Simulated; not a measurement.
## What a change does: single-point calculation on ThB₆

System: ThB₆ (P1, 7 atoms in the cell).
Method of run 1: DFT with r2SCAN, PAW plane waves, no spin polarisation.

The structure is a generated one, with these elements put on the sites of a known structure type; it need not be a known phase. Text and figures count atoms from 1; the logs count them from 0 in places.

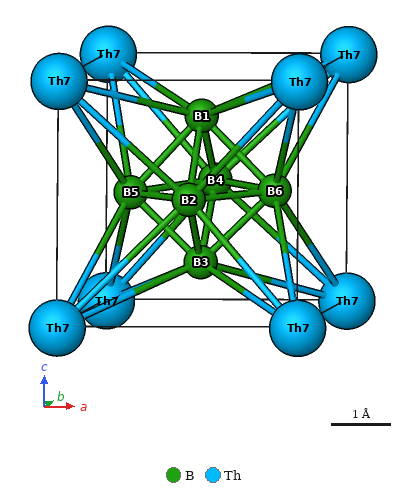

Figure 1. The structure as given in the input (ball-and-stick view of the cell of the calculation, set on other vectors, seen slightly off an axis; atoms are numbered from 1 in the order of the input).

**The input, run 1**
```yaml
crystal:
  lattice:
    - [4.20772582, -0.08100164, -0.04222527]
    - [-0.08100164, 4.20082699, 0.02322283]
    - [-0.04222527, 0.02322283, 4.1681151]
  atoms:
    - { symbol: B, position: [0.199593, 0.500554, 0.495165] }
    - { symbol: B, position: [0.507327, 0.199518, 0.50553] }
    - { symbol: B, position: [0.793444, 0.498899, 0.496013] }
    - { symbol: B, position: [0.491488, 0.796052, 0.493434] }
    - { symbol: B, position: [0.509988, 0.493807, 0.203535] }
    - { symbol: B, position: [0.502607, 0.491714, 0.802653] }
    - { symbol: Th, position: [0.006631, 0.004528, 0.002203] }
kpoints:
  mp_grid: { grid: [4, 4, 4], shift: [0.5, 0.0, 0.5] }
magnetization:
  spin_polarized: false
scf:
  occupations: { method: fermi_dirac }
hamiltonian:
  pseudopotentials: { kind: paw }
  xc: r2scan
basis:
  ecutwfc: 500
output:
  forces: true
  stress: true
  eigenvalues: true
  write_density: true
  write_potential: true
  elf: true
  volumetric_format: npy
```

Launched with:
```bash
dft run input.yaml --threads 1 --pin off --max-ram 2560MiB --backend cpu --events-out ev --progress --plain --runs-dir out
```

Hardware: 1 thread of Arm Neoverse V2, 24 GiB of memory available, shared host.

**Output, shortened to warnings, some set-up lines, iterations and results (run 1)**
```
Basis set: ecut = 500 eV, 1875 PW (Γ), exchange–correlation on 128×128×128 points (64 copies of the dense FFT grid, shifted against one another)
Symmetry: 1 space group operations
k-points: 32 of 64 (time reversal used)
Initial density: superposition of atomic densities (neutral atoms: chi_scale 0, normalization atom), corrected by the library's trained network
[...]
SCF iter   1: F=—  HF=-14187.154815 eV  |F-HF|=—  |Δ(HF+E_count)|=         —  Δρ=8.44e-3  dr2=9.77e-2  dr2_τ=8.75e-1  ethr=1.77e-3  ⟨swp⟩=5.1  Hψ=3432  notcnv=0
SCF iter   2: F=—  HF=-14187.267755 eV  |F-HF|=—  |Δ(HF+E_count)|=   1.13e-1  Δρ=3.99e-3  dr2=8.85e-3  dr2_τ=1.45e-3  ethr=3.26e-4  ⟨swp⟩=2.2  Hψ=1638  notcnv=0
SCF iter   3: F=—  HF=-14187.268997 eV  |F-HF|=—  |Δ(HF+E_count)|=   1.24e-3  Δρ=1.59e-3  dr2=9.45e-4  dr2_τ=4.28e-5  ethr=2.95e-5  ⟨swp⟩=2.9  Hψ=1200  notcnv=0
SCF iter   4: F=—  HF=-14187.269532 eV  |F-HF|=—  |Δ(HF+E_count)|=   5.35e-4  Δρ=2.70e-4  dr2=4.01e-5  dr2_τ=8.54e-7  ethr=3.15e-6  ⟨swp⟩=2.6  Hψ=1230  notcnv=0
SCF iter   5: F=—  HF=-14187.269553 eV  |F-HF|=—  |Δ(HF+E_count)|=   2.10e-5  Δρ=4.37e-5  dr2=8.16e-7  dr2_τ=9.78e-8  ethr=1.34e-7  ⟨swp⟩=2.1  Hψ=1157  notcnv=0
SCF iter   6: F=-14187.269554 eV  HF=-14187.269554 eV  |F-HF|=4.36e-8  |Δ(HF+E_count)|=   5.35e-7  Δρ=1.28e-5  dr2=7.38e-8  dr2_τ=1.89e-9  ethr=3.33e-10  ⟨swp⟩=14.6  Hψ=6063  …
SCF 1 converged in 6 iterations: F = -14187.269554 eV  dr2 = 7.38e-8
SCF converged after 6 iterations
Free energy (F): -14187.269554 eV
Harris-Foulkes:  -14187.269554 eV  (|F-HF|=4.36e-8)
Internal energy: -14187.216194 eV  (E = F + TS)
E sigma→0 (E₀):  -14187.242874 eV
Entropy (-TS):   -0.053360 eV (-7.623 meV/atom)
Fermi energy:    13.716040 eV
--- Per-component energies (eV) ---
  E_band       = 52.013653
  E_kinetic    = 521.656907
  E_local      = -431.930337  (includes V_loc(G=0)·N_el)
  E_nonlocal   = 225.788409
  E_hartree    = 109.947863
  E_xc         = -561.302226
  E_vxc        = -442.824885  (∫ρ·V_xc dr)
  E_paw        = -12557.639048  (= ΣΔE_a)
  E_vpaw       = -61.984241  (= ΣTr[D̂ρ^β])
  E_aug_tail   = -0.000010  (compensation charges beyond the density's cutoff)
  E_vtau       = 21.411309  (kinetic-family band-sum trace: ∫τ·v_τ [+ j·A + Jᵃ·Aᵃ] dr)
  E_ewald      = -1493.774900
  E_core_change = 0.037147  (= ΣΔE_core)
  E_smearing   = -0.053360  (= −TS)
  E_closure    = -0.000000  (closes the sum)
  Σ components = -14187.269554   (vs F -14187.269554, Δ=0.00e0)
--- Forces (eV/Å), atoms counted from 1 ---
  atom   1  B     -0.64012951    -0.44931721     0.13801871
  atom   2  B     -0.80029077    -1.27954827    -0.09053514
  atom   3  B      1.67584979     0.39186429     0.62355225
  atom   4  B      0.71636006     1.00291693     0.35013550
  atom   5  B     -0.87141778     0.27331933    -1.06224225
  atom   6  B      0.03427324     0.21253490     0.12686068
  atom   7  Th    -0.11463073    -0.15177508    -0.08577988
  max |Σ_I F_I| component: 1.43e-5 eV/Å
--- Stress (GPa, compression-positive) ---
       -9.988511       5.760188       2.977417
        5.760188     -10.970110      -0.109227
        2.977417      -0.109227      -6.840785
  P = ⅓ Tr σ = -9.2665 GPa (-92.665 kbar)
```

For run 2 the input was changed thus:
```diff
+  dispersion: d4
+  hubbard: { sites: [{ species: Th, l: f, u_eff: 8.0 }], double_counting: fll }
```

How does run 2 compare with run 1?

The total energies belong to different models, so their difference says nothing on which is more stable or more accurate. The pressure goes from −9.27 to −6.55 GPa. The largest force goes from 1.831 to 1.675 eV/Å. The SCF takes 8 iterations against 6. On the same kind of shared host run 2 took about 1.5 times as long. The two runs start from different initial densities, which also moves the count.

**Output, shortened to warnings, some set-up lines, iterations and results (run 2)**
```
Basis set: ecut = 500 eV, 1875 PW (Γ), exchange–correlation on 128×128×128 points (64 copies of the dense FFT grid, shifted against one another)
Symmetry: 1 space group operations
k-points: 32 of 64 (time reversal used)
Initial density: superposition of atomic densities (chi_scale 0.1, normalization cell, long waves kept (reshape's long-wave potential 0.00 eV rms))
[...]
SCF iter   1: F=—  HF=-14189.662973 eV  |F-HF|=—  |Δ(HF+E_count)|=         —  Δρ=7.98e-2  dr2=1.23e1  dr2_τ=1.39e0  ethr=3.10e-3  ⟨swp⟩=7.1  Hψ=4162  notcnv=0
SCF iter   2: F=—  HF=-14187.392534 eV  |F-HF|=—  |Δ(HF+E_count)|=    2.27e0  Δρ=4.81e-2  dr2=4.77e0  dr2_τ=3.53e-2  ethr=3.10e-3  ⟨swp⟩=4.2  Hψ=1788  notcnv=0  defer=12
SCF iter   3: F=—  HF=-14186.101164 eV  |F-HF|=—  |Δ(HF+E_count)|=    1.29e0  Δρ=6.06e-3  dr2=1.71e-2  dr2_τ=3.45e-3  ethr=3.10e-3  ⟨swp⟩=9.0  Hψ=2972  notcnv=0  defer=18
SCF iter   4: F=—  HF=-14186.114202 eV  |F-HF|=—  |Δ(HF+E_count)|=   1.30e-2  Δρ=1.91e-3  dr2=5.75e-3  dr2_τ=6.13e-5  ethr=5.71e-5  ⟨swp⟩=4.8  Hψ=1934  notcnv=0  defer=6
SCF iter   5: F=—  HF=-14186.114043 eV  |F-HF|=—  |Δ(HF+E_count)|=   1.59e-4  Δρ=4.55e-4  dr2=1.27e-4  dr2_τ=5.01e-6  ethr=1.92e-5  ⟨swp⟩=3.2  Hψ=1455  notcnv=0  defer=6
SCF iter   6: F=—  HF=-14186.114150 eV  |F-HF|=—  |Δ(HF+E_count)|=   1.07e-4  Δρ=9.35e-5  dr2=7.26e-6  dr2_τ=4.75e-7  ethr=4.24e-7  ⟨swp⟩=2.1  Hψ=1218  notcnv=0  defer=4
SCF iter   7: F=—  HF=-14186.114160 eV  |F-HF|=—  |Δ(HF+E_count)|=   9.92e-6  Δρ=2.94e-5  dr2=7.05e-7  dr2_τ=7.94e-9  ethr=2.42e-8  ⟨swp⟩=2.1  Hψ=1178  notcnv=0  defer=3
SCF iter   8: F=-14186.114161 eV  HF=-14186.114161 eV  |F-HF|=1.74e-9  |Δ(HF+E_count)|=   1.16e-6  Δρ=5.60e-6  dr2=3.60e-8  dr2_τ=9.55e-10  ethr=3.33e-10  ⟨swp⟩=21.1  Hψ=8250 …
SCF 1 converged in 8 iterations: F = -14186.114161 eV  dr2 = 3.60e-8
SCF converged after 8 iterations
Free energy (F): -14186.114161 eV
Harris-Foulkes:  -14186.114161 eV  (|F-HF|=1.74e-9)
Internal energy: -14186.068322 eV  (E = F + TS)
E sigma→0 (E₀):  -14186.091241 eV
Entropy (-TS):   -0.045840 eV (-6.549 meV/atom)
Fermi energy:    14.253069 eV
--- Per-component energies (eV) ---
  E_band       = 49.668555
  E_kinetic    = 520.280583
  E_local      = -418.282649  (includes V_loc(G=0)·N_el)
  E_nonlocal   = 215.883174
  E_hartree    = 105.542094
  E_xc         = -564.000560
  E_vxc        = -446.245446  (∫ρ·V_xc dr)
  E_hubbard    = 1.076309  (on-site DFT+U / exact-exchange correction)
  E_vhub       = 1.054003  (the Hubbard potential's part of the band-sum identity)
  E_paw        = -12552.075246  (= ΣΔE_a)
  E_vpaw       = -55.545685  (= ΣTr[D̂ρ^β])
  E_aug_tail   = -0.000010  (compensation charges beyond the density's cutoff)
  E_vtau       = 21.441580  (kinetic-family band-sum trace: ∫τ·v_τ [+ j·A + Jᵃ·Aᵃ] dr)
  E_ewald      = -1493.774900
  E_disp       = -0.754265  (pairwise vdW)
  E_core_change = 0.037147  (= ΣΔE_core)
  E_smearing   = -0.045840  (= −TS)
  E_closure    = 0.000000  (closes the sum)
  Σ components = -14186.114161   (vs F -14186.114161, Δ=0.00e0)
--- Forces (eV/Å), atoms counted from 1 ---
  atom   1  B     -0.51803903    -0.38768075     0.14467812
  atom   2  B     -0.76921453    -1.23185581    -0.11384455
  atom   3  B      1.52337472     0.32876644     0.61318234
  atom   4  B      0.67569469     0.92032809     0.37973187
  atom   5  B     -0.87120038     0.25782164    -0.87261774
  atom   6  B      0.03906929     0.22604485    -0.06779624
  atom   7  Th    -0.07967274    -0.11341606    -0.08331674
  max |Σ_I F_I| component: 1.71e-5 eV/Å
--- Stress (GPa, compression-positive) ---
       -6.888126       5.278845       2.831726
        5.278845      -8.024894      -0.159129
        2.831726      -0.159129      -4.724055
  P = ⅓ Tr σ = -6.5457 GPa (-65.457 kbar)
Occupation matrices written to [file]
```

**The two runs side by side**

```csv
quantity,run 1,run 2
outcome,converged,converged
free energy per atom (eV),−2026.7528,−2026.5877
"energy per atom, smearing taken to zero (eV)",−2026.7490,−2026.5845
pressure (GPa),−9.27,−6.55
largest force (eV/Å),1.831,1.675
SCF iterations,6,8
irreducible k-points,32,32
plane waves at Γ,1875,1875
wall time (shared host),16 s,24 s
```

For both runs: Spin–orbit coupling is left out, which matters for Th. For run 1: The cell is under a tension of 9.3 GPa at this level, so it is not at its volume of zero pressure. For run 2: The cell is under a tension of 6.5 GPa at this level, so it is not at its volume of zero pressure.
